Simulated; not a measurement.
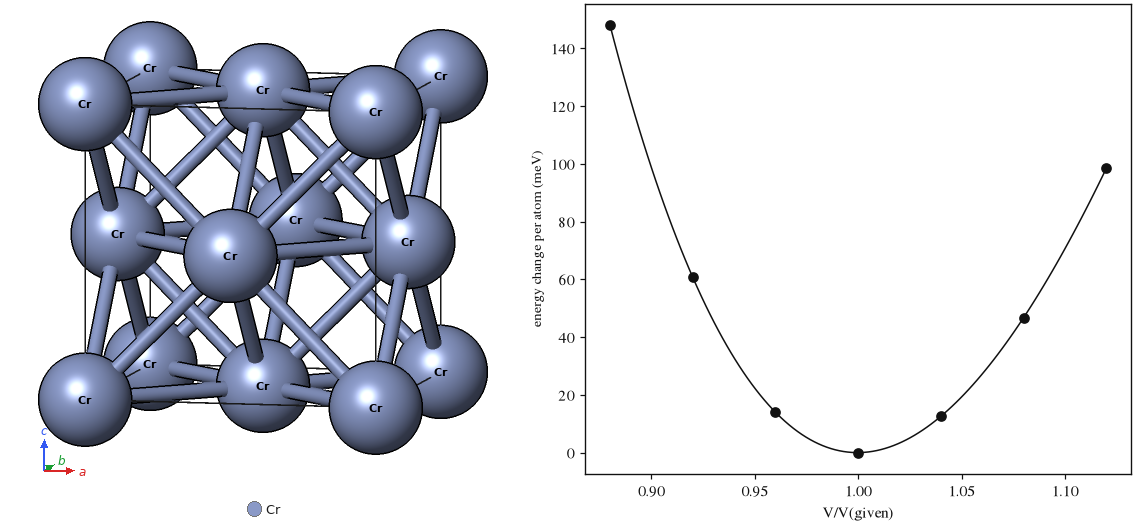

The picture above shows the energy change per atom against V/V(given) for Cr, space group Fm-3m (No. 225). The conventional cell is drawn beside the plot.

The given structure:
```
Cr
1.0
     0.00000    1.83012    1.83012
     1.83012    0.00000    1.83012
     1.83012    1.83012    0.00000
Cr
1
Direct
  0.00000 0.00000 0.00000
```

Method: plane-wave DFT, scalar-relativistic PAW made under PBE with cores redone for the functional, no dispersion; the given relaxed cell is scaled uniformly, energy at zero smearing counts from the unscaled cell, pressure at the given Fermi-Dirac smearing is positive in compression. Level: BLYP, spin-polarised. The state reached is without moments.

wave cutoff 420 eV; smearing width 0.05 eV; k mesh 24×24×24.

V(given) is 12.26 Å³/atom.

From this curve and the settings, what does the calculation give for the pressure at the same points?

The pressure falls from 36.23 GPa at V/V(given) 0.88 to −19.20 GPa at 1.12, and changes sign near 1.00.

| V/V(given) | pressure (GPa) |
| --- | --- |
| 0.88 | 36.23 |
| 0.92 | 21.60 |
| 0.96 | 9.73 |
| 1.00 | 0.08 |
| 1.04 | −7.74 |
| 1.08 | −14.08 |
| 1.12 | −19.20 |

Cost: 7 timed runs behind this (BLYP equation of state) took 5.8 to 16 s of wall time each (median 7.2 s), on 2 threads (processor not recorded). The program was a development build.
